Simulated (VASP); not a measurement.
# CoO with r2SCAN + rVV10: from relaxation to properties, part 5 of 9

Wanted: the relaxed cell of CoO and its properties. The start is a cell from a database of measured crystal structures.

VASP 6.6.1, plane waves and PAW; the level of theory is named at each step.

So far, gap on the k-mesh (eV): step 5 (magnetic order: antiferromagnetic, q = (1/2, 0, 0)) 0.845.

**7. Relaxing cell and atoms (r2SCAN + rVV10)**

This step: r2SCAN with rVV10, spin-polarised from an antiferromagnetic start; plane waves and PAW (Co, O) (VASP 6.6.1).

Properties are meant for the cell that this level of theory prefers, so cell and atoms are relaxed first (ISIF = 3) until forces and stress are small; EDIFFG sets the threshold.

File INCAR:

```
SYSTEM = CoO
PREC = Accurate
ENCUT = 520
EDIFF = 1E-06
NELM = 100
ISMEAR = 0
SIGMA = 0.05
LREAL = .FALSE.
ALGO = Normal
METAGGA = R2SCAN
LUSE_VDW = .TRUE.
IVDW_NL = 2
BPARAM = 11.95
CPARAM = 0.0093
LASPH = .TRUE.
NBANDS = 23
ISPIN = 2
MAGMOM = 2.59 -2.59 0 0
LMAXMIX = 4
LORBIT = 11
LWAVE = .FALSE.
LCHARG = .FALSE.
KPAR = 4
IBRION = 2
NSW = 60
ISIF = 3
EDIFFG = -0.01
```

File POSCAR:

```
CoO
1.0
   -3.0160000000      3.0160000000      4.2144950754
    1.5080000000     -1.5080000000      2.1072475377
    1.5080000000      1.5080000000     -2.1072475377
Co O
2 2
Direct
    0.0000000000      0.0000000000      0.0000000000
    0.5000000000      0.0000000000      0.0000000000
    0.2500000000      0.5000000000      0.0000000000
    0.7500000000      0.5000000000      0.0000000000
```

File KPOINTS:

```
Automatic mesh
0
Gamma
10 10 10
0 0 0
```

Potentials, in the order of the species: Co and O (PBE family, release 64).

Command:

```
mpirun -np 4 vasp_std
```

The log of the run:

```text
[... set-up lines as in an earlier step ...]
 entering main loop
       N       E                     dE             d eps       ncg     rms          rms(c)
Total rVV10 correction in eV:      0.7198899    33.1235526
Total rVV10 correction in eV:      0.7198899    33.1235526
Total rVV10 correction in eV:      0.7198899    33.1235526
Total rVV10 correction in eV:      0.7198899    33.1235526
DAV:   1     0.229467811016E+03    0.22947E+03   -0.14444E+04 26216   0.164E+03
DAV:   2    -0.272450717846E+02   -0.25671E+03   -0.23351E+03 27484   0.359E+02
DAV:   3    -0.529567270660E+02   -0.25712E+02   -0.24683E+02 30788   0.133E+02
DAV:   4    -0.535787930640E+02   -0.62207E+00   -0.61976E+00 29774   0.215E+01
DAV:   5    -0.536021834369E+02   -0.23390E-01   -0.23388E-01 36614   0.376E+00    0.230E+01
Total rVV10 correction in eV:      0.7132741    33.1235538
Total rVV10 correction in eV:      0.7132741    33.1235538
Total rVV10 correction in eV:      0.7132741    33.1235538
Total rVV10 correction in eV:      0.7132741    33.1235538
DAV:   6    -0.433970271899E+02    0.10205E+02   -0.49716E+01 34299   0.120E+02    0.312E+01
Total rVV10 correction in eV:      0.7220715    33.1235535
Total rVV10 correction in eV:      0.7220715    33.1235535
Total rVV10 correction in eV:      0.7220715    33.1235535
Total rVV10 correction in eV:      0.7220715    33.1235535
DAV:   7    -0.413867535317E+02    0.20103E+01   -0.21431E+01 29501   0.838E+01    0.121E+01
Total rVV10 correction in eV:      0.7319985    33.1235537
Total rVV10 correction in eV:      0.7319985    33.1235537
Total rVV10 correction in eV:      0.7319985    33.1235537
Total rVV10 correction in eV:      0.7319985    33.1235537
DAV:   8    -0.415439728638E+02   -0.15722E+00   -0.17743E+00 30978   0.107E+01    0.649E+00
Total rVV10 correction in eV:      0.7432580    33.1235537
Total rVV10 correction in eV:      0.7432580    33.1235537
Total rVV10 correction in eV:      0.7432580    33.1235537
Total rVV10 correction in eV:      0.7432580    33.1235537
DAV:   9    -0.418312743930E+02   -0.28730E+00   -0.21094E+00 41202   0.139E+01    0.317E+00
Total rVV10 correction in eV:      0.7414026    33.1235537
Total rVV10 correction in eV:      0.7414026    33.1235537
Total rVV10 correction in eV:      0.7414026    33.1235537
Total rVV10 correction in eV:      0.7414026    33.1235537
DAV:  10    -0.419427010042E+02   -0.11143E+00   -0.23656E-01 38491   0.641E+00    0.224E+00
Total rVV10 correction in eV:      0.7410013    33.1235537
Total rVV10 correction in eV:      0.7410013    33.1235537
Total rVV10 correction in eV:      0.7410013    33.1235537
Total rVV10 correction in eV:      0.7410013    33.1235537
DAV:  11    -0.420282208405E+02   -0.85520E-01   -0.11577E-01 40059   0.576E+00    0.128E+00
Total rVV10 correction in eV:      0.7430333    33.1235537
Total rVV10 correction in eV:      0.7430333    33.1235537
Total rVV10 correction in eV:      0.7430333    33.1235537
Total rVV10 correction in eV:      0.7430333    33.1235537
DAV:  12    -0.420643691030E+02   -0.36148E-01   -0.28852E-02 39035   0.242E+00    0.801E-01
Total rVV10 correction in eV:      0.7429762    33.1235537
Total rVV10 correction in eV:      0.7429762    33.1235537
Total rVV10 correction in eV:      0.7429762    33.1235537
Total rVV10 correction in eV:      0.7429762    33.1235537
DAV:  13    -0.420732816617E+02   -0.89126E-02   -0.97501E-03 40210   0.120E+00    0.473E-01
Total rVV10 correction in eV:      0.7432814    33.1235537
Total rVV10 correction in eV:      0.7432814    33.1235537
Total rVV10 correction in eV:      0.7432814    33.1235537
Total rVV10 correction in eV:      0.7432814    33.1235537
DAV:  14    -0.420794483874E+02   -0.61667E-02   -0.81159E-03 38371   0.993E-01    0.187E-01
Total rVV10 correction in eV:      0.7435312    33.1235537
Total rVV10 correction in eV:      0.7435312    33.1235537
Total rVV10 correction in eV:      0.7435312    33.1235537
Total rVV10 correction in eV:      0.7435312    33.1235537
DAV:  15    -0.420801564928E+02   -0.70811E-03   -0.10697E-03 38672   0.482E-01    0.705E-02
Total rVV10 correction in eV:      0.7434391    33.1235537
Total rVV10 correction in eV:      0.7434391    33.1235537
Total rVV10 correction in eV:      0.7434391    33.1235537
Total rVV10 correction in eV:      0.7434391    33.1235537
DAV:  16    -0.420802163046E+02   -0.59812E-04   -0.17428E-04 37760   0.194E-01    0.421E-02
Total rVV10 correction in eV:      0.7434103    33.1235537
Total rVV10 correction in eV:      0.7434103    33.1235537
Total rVV10 correction in eV:      0.7434103    33.1235537
Total rVV10 correction in eV:      0.7434103    33.1235537
DAV:  17    -0.420802702052E+02   -0.53901E-04   -0.17930E-04 39374   0.102E-01    0.286E-02
Total rVV10 correction in eV:      0.7434318    33.1235537
Total rVV10 correction in eV:      0.7434318    33.1235537
Total rVV10 correction in eV:      0.7434318    33.1235537
Total rVV10 correction in eV:      0.7434318    33.1235537
DAV:  18    -0.420803379730E+02   -0.67768E-04   -0.37414E-04 37945   0.128E-01    0.258E-02
Total rVV10 correction in eV:      0.7434229    33.1235537
Total rVV10 correction in eV:      0.7434229    33.1235537
Total rVV10 correction in eV:      0.7434229    33.1235537
Total rVV10 correction in eV:      0.7434229    33.1235537
DAV:  19    -0.420803548271E+02   -0.16854E-04   -0.64874E-05 38256   0.607E-02    0.246E-02
Total rVV10 correction in eV:      0.7434126    33.1235537
Total rVV10 correction in eV:      0.7434126    33.1235537
Total rVV10 correction in eV:      0.7434126    33.1235537
Total rVV10 correction in eV:      0.7434126    33.1235537
DAV:  20    -0.420803929952E+02   -0.38168E-04   -0.32293E-04 39175   0.150E-01    0.209E-02
Total rVV10 correction in eV:      0.7434225    33.1235537
Total rVV10 correction in eV:      0.7434225    33.1235537
Total rVV10 correction in eV:      0.7434225    33.1235537
Total rVV10 correction in eV:      0.7434225    33.1235537
DAV:  21    -0.420804409682E+02   -0.47973E-04   -0.19628E-03 38465   0.382E-01    0.101E-02
Total rVV10 correction in eV:      0.7434320    33.1235537
Total rVV10 correction in eV:      0.7434320    33.1235537
Total rVV10 correction in eV:      0.7434320    33.1235537
Total rVV10 correction in eV:      0.7434320    33.1235537
DAV:  22    -0.420804499906E+02   -0.90224E-05   -0.29064E-04 40561   0.136E-01    0.629E-03
Total rVV10 correction in eV:      0.7434360    33.1235537
Total rVV10 correction in eV:      0.7434360    33.1235537
Total rVV10 correction in eV:      0.7434360    33.1235537
Total rVV10 correction in eV:      0.7434360    33.1235537
DAV:  23    -0.420804605908E+02   -0.10600E-04   -0.62079E-06 26741   0.271E-02    0.229E-03
[...]
Total rVV10 correction in eV:      0.7271186    33.1235521
DAV:  11    -0.420876092284E+02   -0.18978E-05   -0.21107E-05 18278   0.310E-02    0.510E-03
Total rVV10 correction in eV:      0.7271207    33.1235521
Total rVV10 correction in eV:      0.7271207    33.1235521
Total rVV10 correction in eV:      0.7271207    33.1235521
Total rVV10 correction in eV:      0.7271207    33.1235521
DAV:  12    -0.420876102753E+02   -0.10469E-05   -0.26258E-05 27372   0.388E-02    0.405E-03
Total rVV10 correction in eV:      0.7271205    33.1235521
Total rVV10 correction in eV:      0.7271205    33.1235521
Total rVV10 correction in eV:      0.7271205    33.1235521
Total rVV10 correction in eV:      0.7271205    33.1235521
DAV:  13    -0.420876106841E+02   -0.40882E-06   -0.37060E-05 24092   0.503E-02    0.222E-03
Total rVV10 correction in eV:      0.7271172    33.1235521
Total rVV10 correction in eV:      0.7271172    33.1235521
Total rVV10 correction in eV:      0.7271172    33.1235521
Total rVV10 correction in eV:      0.7271172    33.1235521
DAV:  14    -0.420876117116E+02   -0.10275E-05   -0.63799E-06 24809   0.205E-02    0.122E-03
Total rVV10 correction in eV:      0.7271162    33.1235521
Total rVV10 correction in eV:      0.7271162    33.1235521
Total rVV10 correction in eV:      0.7271162    33.1235521
Total rVV10 correction in eV:      0.7271162    33.1235521
DAV:  15    -0.420876128253E+02   -0.11137E-05   -0.49688E-07 13295   0.833E-03    0.750E-04
Total rVV10 correction in eV:      0.7271159    33.1235521
Total rVV10 correction in eV:      0.7271159    33.1235521
Total rVV10 correction in eV:      0.7271159    33.1235521
Total rVV10 correction in eV:      0.7271159    33.1235521
DAV:  16    -0.420876130813E+02   -0.25595E-06   -0.20083E-07 13161   0.367E-03
Total rVV10 correction in eV:      0.7271152    33.1235521
Total rVV10 correction in eV:      0.7271152    33.1235521
Total rVV10 correction in eV:      0.7271152    33.1235521
Total rVV10 correction in eV:      0.7271152    33.1235521
Total rVV10 correction in eV:      0.7271155    33.1235521
Total rVV10 correction in eV:      0.7271155    33.1235521
Total rVV10 correction in eV:      0.7271155    33.1235521
Total rVV10 correction in eV:      0.7271155    33.1235521
   2 F= -.42087613E+02 E0= -.42087613E+02  d E =-.715145E-02  mag=     0.0000
[...]
3 F= -.42093216E+02 E0= -.42093216E+02  d E =-.127539E-01  mag=     0.0000
[...]
4 F= -.42093974E+02 E0= -.42093974E+02  d E =-.758576E-03  mag=     0.0000
 trial-energy change:   -0.000759  1 .order   -0.000759   -0.000980   -0.000538
 step:   2.0406(harm=  2.0406)  dis= 0.00000  next Energy=   -42.094301 (dE=-0.109E-02)
 bond charge predicted
       N       E                     dE             d eps       ncg     rms          rms(c)
Total rVV10 correction in eV:      0.7336554    33.1235526
Total rVV10 correction in eV:      0.7336554    33.1235526
Total rVV10 correction in eV:      0.7336554    33.1235526
Total rVV10 correction in eV:      0.7336554    33.1235526
DAV:   1    -0.420964671791E+02   -0.24938E-02   -0.14791E-01 26980   0.290E+00    0.358E-01
Total rVV10 correction in eV:      0.7337206    33.1235526
Total rVV10 correction in eV:      0.7337206    33.1235526
Total rVV10 correction in eV:      0.7337206    33.1235526
Total rVV10 correction in eV:      0.7337206    33.1235526
DAV:   2    -0.420947119695E+02    0.17552E-02   -0.34340E-03 34734   0.762E-01    0.218E-01
Total rVV10 correction in eV:      0.7337369    33.1235526
Total rVV10 correction in eV:      0.7337369    33.1235526
Total rVV10 correction in eV:      0.7337369    33.1235526
Total rVV10 correction in eV:      0.7337369    33.1235526
DAV:   3    -0.420941584377E+02    0.55353E-03   -0.15127E-03 37368   0.426E-01    0.121E-01
Total rVV10 correction in eV:      0.7337295    33.1235526
Total rVV10 correction in eV:      0.7337295    33.1235526
Total rVV10 correction in eV:      0.7337295    33.1235526
Total rVV10 correction in eV:      0.7337295    33.1235526
DAV:   4    -0.420942747332E+02   -0.11630E-03   -0.29056E-04 36034   0.135E-01    0.409E-02
Total rVV10 correction in eV:      0.7337233    33.1235526
Total rVV10 correction in eV:      0.7337233    33.1235526
Total rVV10 correction in eV:      0.7337233    33.1235526
Total rVV10 correction in eV:      0.7337233    33.1235526
DAV:   5    -0.420942823068E+02   -0.75736E-05   -0.52404E-05 39264   0.914E-02    0.300E-02
Total rVV10 correction in eV:      0.7337205    33.1235526
Total rVV10 correction in eV:      0.7337205    33.1235526
Total rVV10 correction in eV:      0.7337205    33.1235526
Total rVV10 correction in eV:      0.7337205    33.1235526
DAV:   6    -0.420942886246E+02   -0.63178E-05   -0.74101E-05 39342   0.102E-01    0.192E-02
Total rVV10 correction in eV:      0.7337213    33.1235526
Total rVV10 correction in eV:      0.7337213    33.1235526
Total rVV10 correction in eV:      0.7337213    33.1235526
Total rVV10 correction in eV:      0.7337213    33.1235526
DAV:   7    -0.420942977078E+02   -0.90832E-05   -0.72766E-05 39814   0.892E-02    0.102E-02
Total rVV10 correction in eV:      0.7337233    33.1235526
Total rVV10 correction in eV:      0.7337233    33.1235526
Total rVV10 correction in eV:      0.7337233    33.1235526
Total rVV10 correction in eV:      0.7337233    33.1235526
DAV:   8    -0.420943032529E+02   -0.55451E-05   -0.12591E-05 29874   0.259E-02    0.737E-03
Total rVV10 correction in eV:      0.7337224    33.1235526
Total rVV10 correction in eV:      0.7337224    33.1235526
Total rVV10 correction in eV:      0.7337224    33.1235526
Total rVV10 correction in eV:      0.7337224    33.1235526
DAV:   9    -0.420943065467E+02   -0.32938E-05   -0.36570E-05 18822   0.459E-02    0.557E-03
Total rVV10 correction in eV:      0.7337216    33.1235526
Total rVV10 correction in eV:      0.7337216    33.1235526
Total rVV10 correction in eV:      0.7337216    33.1235526
Total rVV10 correction in eV:      0.7337216    33.1235526
DAV:  10    -0.420943089981E+02   -0.24514E-05   -0.28647E-05 29902   0.422E-02    0.436E-03
Total rVV10 correction in eV:      0.7337221    33.1235526
Total rVV10 correction in eV:      0.7337221    33.1235526
Total rVV10 correction in eV:      0.7337221    33.1235526
Total rVV10 correction in eV:      0.7337221    33.1235526
DAV:  11    -0.420943106338E+02   -0.16357E-05   -0.16577E-05 18860   0.317E-02    0.354E-03
Total rVV10 correction in eV:      0.7337222    33.1235526
Total rVV10 correction in eV:      0.7337222    33.1235526
Total rVV10 correction in eV:      0.7337222    33.1235526
Total rVV10 correction in eV:      0.7337222    33.1235526
DAV:  12    -0.420943101219E+02    0.51186E-06   -0.55487E-05 30086   0.610E-02    0.125E-03
Total rVV10 correction in eV:      0.7337215    33.1235526
Total rVV10 correction in eV:      0.7337215    33.1235526
Total rVV10 correction in eV:      0.7337215    33.1235526
Total rVV10 correction in eV:      0.7337215    33.1235526
DAV:  13    -0.420943117917E+02   -0.16698E-05   -0.27112E-06 20288   0.139E-02    0.620E-04
Total rVV10 correction in eV:      0.7337212    33.1235526
Total rVV10 correction in eV:      0.7337212    33.1235526
Total rVV10 correction in eV:      0.7337212    33.1235526
Total rVV10 correction in eV:      0.7337212    33.1235526
DAV:  14    -0.420943123488E+02   -0.55716E-06   -0.11074E-07 13266   0.319E-03
Total rVV10 correction in eV:      0.7337211    33.1235526
Total rVV10 correction in eV:      0.7337211    33.1235526
Total rVV10 correction in eV:      0.7337211    33.1235526
Total rVV10 correction in eV:      0.7337211    33.1235526
Total rVV10 correction in eV:      0.7337212    33.1235526
Total rVV10 correction in eV:      0.7337212    33.1235526
Total rVV10 correction in eV:      0.7337212    33.1235526
Total rVV10 correction in eV:      0.7337212    33.1235526
   5 F= -.42094312E+02 E0= -.42094312E+02  d E =-.109678E-02  mag=    -0.0000
 curvature:  -1.05 expect dE=-0.205E-04 dE for cont linesearch -0.534E-06
 trial: gam=-0.01266 g(F)=  0.231E-56 g(S)=  0.196E-04 ort = 0.236E-04 (trialstep = 0.115E+01)
 search vector abs. value=  0.192E-04
 reached required accuracy - stopping structural energy minimisation
```

Run time: 18 min. Hardware: 4 MPI ranks of Intel Xeon 6975P-C (Granite Rapids), shared host; peak memory 2.3 GiB.

Parts of OUTCAR (step 7):

```text
   NELECT =      30.0000    total number of electrons

 E-fermi :   8.3422

 spin component 1
 k-point     1 :       0.0000    0.0000    0.0000
  band No.  band energies     occupation
    ...
     11       5.4205      1.00000
     12       6.1742      1.00000
     13       6.1778      1.00000
     14       7.1899      1.00000
     15       7.1950      1.00000
     16       9.1656      0.00000
     17      10.1081      0.00000
     18      11.0395      0.00000
     19      11.0411      0.00000
     20      13.9524      0.00000
    ...

 k-point     2 :       0.1000    0.0000    0.0000
  band No.  band energies     occupation
    ...
     11       5.4297      1.00000
     12       6.3269      1.00000
     13       6.3306      1.00000
     14       7.1782      1.00000
     15       7.1833      1.00000
     16       9.1439      0.00000
     17      10.2973      0.00000
     18      11.0125      0.00000
     19      11.0139      0.00000
     20      13.9552      0.00000
    ...

  Total       -0.0100436      0.0236365      0.0174715      0.0000000     -0.0205217     -0.0000000
  in kB       -0.4294223      1.0105971      0.7470054      0.0000000     -0.8774185     -0.0000000
  external PRESSURE =       0.4427267 kB  Pullay stress =       0.0000000 kB

 POSITION                                       TOTAL-FORCE (eV/Angst)
 -----------------------------------------------------------------------------------
      0.00000      0.00000      0.00000        -0.000000     -0.000000      0.000000
     -1.49362      1.48558      2.10624         0.000000      0.000000     -0.000000
      0.00000     -0.00244      2.10755        -0.000000      0.000000      0.000000
     -1.49362      1.48314      4.21379        -0.000000     -0.000000      0.000000
 -----------------------------------------------------------------------------------
    total drift:                                0.000000      0.000000     -0.000000

  FREE ENERGIE OF THE ION-ELECTRON SYSTEM (eV)
  ---------------------------------------------------
  free  energy   TOTEN  =       -42.0943123488 eV

  energy  without entropy=      -42.0943123488  energy(sigma->0) =      -42.09431235

 reached required accuracy - stopping structural energy minimisation

 magnetization (x)
# of ion       s       p       d       tot
------------------------------------------
    1        0.008   0.004   2.567   2.579
    2       -0.008  -0.004  -2.567  -2.579
    3        0.000   0.000   0.000   0.000
    4        0.000   0.000   0.000   0.000
--------------------------------------------------
tot          0.000   0.000   0.000   0.000

[... 7 parts as in an earlier step ...]

[... 10 further parts left out ...]
```

CONTCAR:

```
CoO
   1.00000000000000
    -2.9872457831443362    2.9711562215774379    4.2124756319084256
     1.4936228915721681   -1.4904548152297385    2.1088651025279215
     1.4936228915721681    1.4904548152297385   -2.1088651025279215
  Co              O
     2     2
Direct
     0.0000000000000000    0.0000000000000000    0.0000000000000000
     0.5000000000000000    0.0000000000000000    0.0000000000000000
     0.2500000000000000    0.5000000000000000    0.0000000000000000
     0.7500000000000000    0.5000000000000000    0.0000000000000000
```

The magnetic order is the lowest of the few collinear ones that converged above; longer or canted patterns were not tried. The cell is doubled for it, so bands and modes from the zone boundary of the chemical cell fold onto Γ and the labels are those of the larger cell. The run keeps the 4 symmetry operations of its start, so it cannot find a distortion of lower symmetry.

The steps of the relaxation:

| step | energy less that of the first step (eV) | largest force (eV/Å) | pressure (GPa) | volume (Å³) |
| --- | --- | --- | --- | --- |
| 1 | 0.0000 | 0.0000 | -4.38 | 38.34 |
| 2 | -0.0072 | 0.0000 | 3.33 | 36.90 |
| 3 | -0.0128 | 0.0000 | 0.14 | 37.46 |
| 4 | -0.0135 | 0.0000 | 0.09 | 37.47 |
| 5 | -0.0139 | 0.0000 | 0.04 | 37.47 |

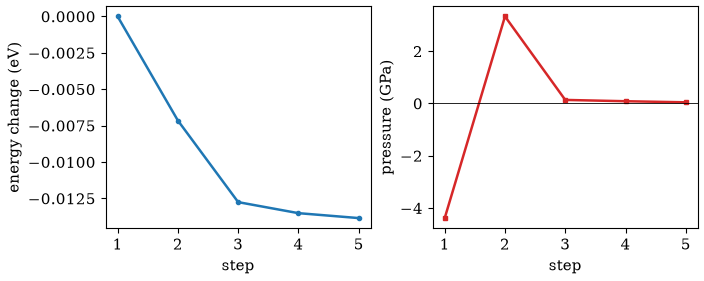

Energy and pressure along the relaxation.

| cell as run | before | after | change |
| --- | --- | --- | --- |
| a (Å) | 5.996 | 5.958 | -0.6 % |
| b (Å) | 2.998 | 2.983 | -0.5 % |
| c (Å) | 2.998 | 2.983 | -0.5 % |
| α (°) | 119.60 | 119.91 | +0.3 % |
| β (°) | 119.60 | 120.11 | +0.4 % |
| γ (°) | 90.69 | 90.02 | -0.7 % |
| volume (Å³/atom) | 9.58 | 9.37 | -2.3 % |

The relaxed structure:

```cif
data_structure
_symmetry_space_group_name_H-M 'P 1'
_symmetry_Int_Tables_number 1
_cell_length_a 5.9579
_cell_length_b 2.9832
_cell_length_c 2.9832
_cell_angle_alpha 119.911
_cell_angle_beta 120.112
_cell_angle_gamma 90.021
_cell_volume 37.47
loop_
_atom_site_label
_atom_site_type_symbol
_atom_site_fract_x
_atom_site_fract_y
_atom_site_fract_z
_atom_site_occupancy
Co1 Co 0.00000 0.00000 0.00000 1
Co2 Co 0.50000 0.00000 0.00000 1
O3 O 0.25000 0.50000 0.00000 1
O4 O 0.75000 0.50000 0.00000 1
```

This step gave:

| Item | Value |
| --- | --- |
| free energy (TOTEN) | -42.09 eV |
| Fermi energy | 8.342 eV |
| pressure | 0.04427 GPa |
| valence top at k | 0, 0.5, 0 |
| least direct gap at k | 0, 0.4, 0 |
| SCF cycles over all ionic steps | 78 |
| gap on the k-mesh | 0.8193 eV |
| least direct gap on the k-mesh | 1.380 eV |

It ends with forces that vanish by symmetry and a pressure of 0.04 GPa.

[end of part 5 of 9]

[Lines on the potential files, build, host, timing and source positions are cut from VASP's logs without a mark.]

[Logs are printed without paths, hosts, clocks, repeated set-up lines and the standing remarks that a program may print on its own settings, such as how far it seeks lower states.]

[Hosts, paths, dates, database ids (printed as entryN), source tags and the programs' standing remarks are cut or masked in the printed files.]

[A measured line is paired with the nearest computed mode of its activity, which favours agreement.]

[In band tables of VASP the shares of atoms and orbitals are scaled to a sum of 1 inside the atoms' spheres.]
